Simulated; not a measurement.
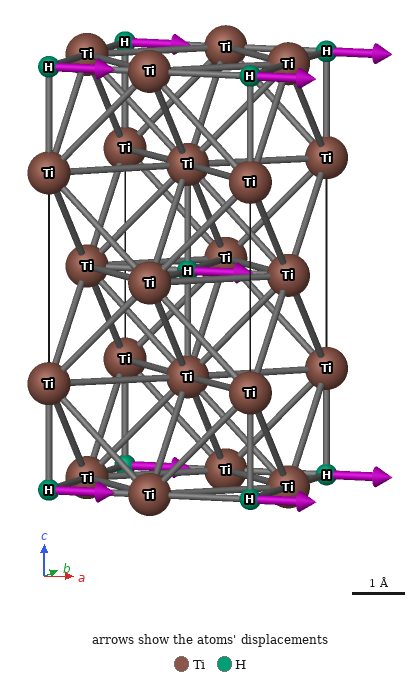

One vibrational mode of a crystal of Ti4H (a generated structure) at the zone centre. Displacements are drawn as purple arrows; their common scale and sign are arbitrary. A ball-and-stick model of the conventional cell (2 times the calculation's cell), seen from a free direction. Lengths and directions refer to the drawn axes.

Computed with DFT PBE, scalar-relativistic, plane waves, PAW.

The input:
```yaml
crystal:
  lattice:
    - [-2.0803092387, 2.0803092387, 4.1192104574]
    - [2.0803092387, -2.0803092387, 4.1192104574]
    - [2.0803092387, 2.0803092387, -4.1192104574]
  atoms:
    - { symbol: Ti, position: [0.2509899246, 0.2509899246, 0.0] }
    - { symbol: Ti, position: [0.7490100754, 0.7490100754, 0.0] }
    - { symbol: Ti, position: [0.5, 0.0, 0.5] }
    - { symbol: Ti, position: [0.0, 0.5, 0.5] }
    - { symbol: H, position: [0.0, 0.0, 0.0] }
basis:
  ecutwfc: 420
kpoints:
  mp_grid: { grid: [12, 12, 12] }
hamiltonian:
  xc: pbe
scf:
  occupations: { method: fermi_dirac, width: 0.15 }
output:
  eigenvalues: true
phonons:
  method: dfpt
  eigenvectors: true
```

Launched with:
```bash
dft run input.yaml --threads 1 --pin off --max-ram 2560MiB --backend cpu --events-out ev --progress --plain --runs-dir out
```

The frequencies depend somewhat on the k-mesh and the smearing.

> Give the symmetry, activity and frequency of this mode.

This is the E_u mode (doubly degenerate; one member of the set is drawn) at 114.1 meV, optical level 7 of 8, counted from below, infrared-active by symmetry. The Ti (4e) atoms stay at rest; the Ti (4c) atoms hardly move; the H sublattice moves as a whole against them, along a; it stretches short H–Ti bonds (2.08 Å); the kinetic energy is shared as H 99 %, Ti 1 %. In this calculation the crystal has no gap, so free carriers would screen its infrared response.

The PBE phonon run behind this took 25 min (wall time) on one thread of Intel Xeon at 2.7 GHz, with a peak memory of 1.9 GiB. The host was shared with other jobs. The program was a development build.
